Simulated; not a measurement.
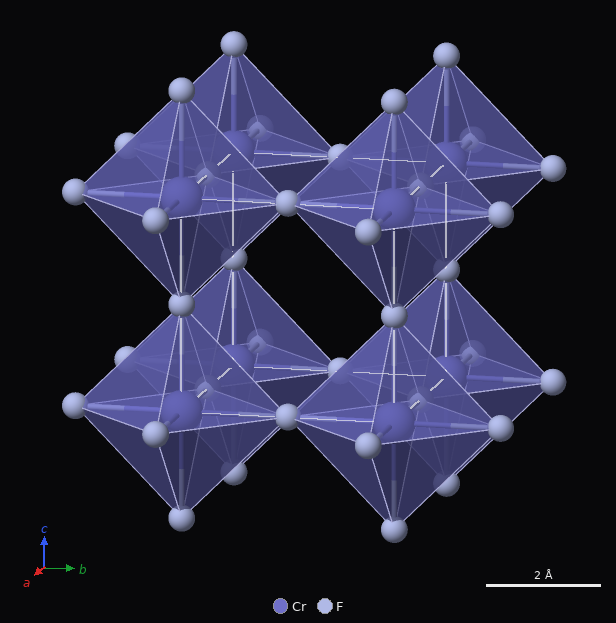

This polyhedral model is shown slightly off an axis. The conventional unit cell is drawn as a box. A few atoms beyond the faces are included.

CrF$_{3}$, ReO₃ type, space group Pm-3m (No. 221), a = 3.859 Å, b = 3.859 Å, c = 3.859 Å, α = 90.00°, β = 90.00°, γ = 90.00°. Starting structure: a structure type filled with these elements by a generator (whether the compound takes this form wasn't checked). Earlier steps of the study, as a rule a relaxation of our own, may have changed the cell and positions, so they can lie some per cent off the listed ones. It was run through an electronic-structure code as a DFT input.

This one geometry was computed with an electronic-structure code (DFT, plane waves, PAW) at five levels of theory: PBE+U (U_eff = 3.70 eV on Cr d), PBE+U (U_eff = 5.00 eV on Cr d), PBE+U (U_eff = 3.00 eV on Cr d), PBE+U with spin-orbit coupling (U_eff = 3.70 eV on Cr d) and PBE+U (U_eff = 1.00 eV on Cr d).

Which level gives the highest pressure at this volume, and what does that say about its equilibrium volume?

Highest: PBE+U (U_eff = 5.00 eV on Cr d) (0.7 GPa), which points to the largest equilibrium volume. Lowest, with the smallest volume: PBE+U (U_eff = 1.00 eV on Cr d) (-1.7 GPa). Levels within 0.5 GPa of each other can't be told apart.

How does the band gap change with the level of theory?

PBE+U (U_eff = 1.00 eV on Cr d): a gap of 1.99 eV on the k-mesh; PBE+U (U_eff = 3.00 eV on Cr d): a gap of 2.90 eV on the k-mesh; PBE+U with spin-orbit coupling (U_eff = 3.70 eV on Cr d): a gap of 3.15 eV on the k-mesh; PBE+U (U_eff = 3.70 eV on Cr d): a gap of 3.17 eV, indirect; PBE+U (U_eff = 5.00 eV on Cr d): a gap of 3.59 eV on the k-mesh.

Collect the results in a table.

| level | cutoff (eV) | k-mesh of the run's cell | gap (eV) | pressure (GPa) | absolute moment (μB/atom) |
| --- | --- | --- | --- | --- | --- |
| PBE+U (U_eff = 3.70 eV on Cr d) | 420 | 6×6×3 | 3.17 | 0.0 | 0.76 |
| PBE+U (U_eff = 5.00 eV on Cr d) | 420 | 6×6×3 | 3.59 | 0.7 | 0.76 |
| PBE+U (U_eff = 3.00 eV on Cr d) | 420 | 6×6×3 | 2.90 | -0.5 | 0.75 |
| PBE+U with spin-orbit coupling (U_eff = 3.70 eV on Cr d) | 420 | 6×6×3 | 3.15 | 0.0 | 0.76 |
| PBE+U (U_eff = 1.00 eV on Cr d) | 420 | 6×6×3 | 1.99 | -1.7 | 0.74 |

Gaps are taken on the k-mesh, the band path or extra points of each run.

Timing: 5 timed runs behind this (inputs of 8 atoms) needed 3.2 to 56 s of wall time each (median 4 s), on 2 threads of Intel Xeon Platinum 8375C (Ice Lake). Launch command: `dft run input.yaml --threads 2 --pin off --max-ram 2662MiB --backend cpu --events-out ev --progress --plain --runs-dir out`. The hosts were shared, so the times are rough. The program was a development build.
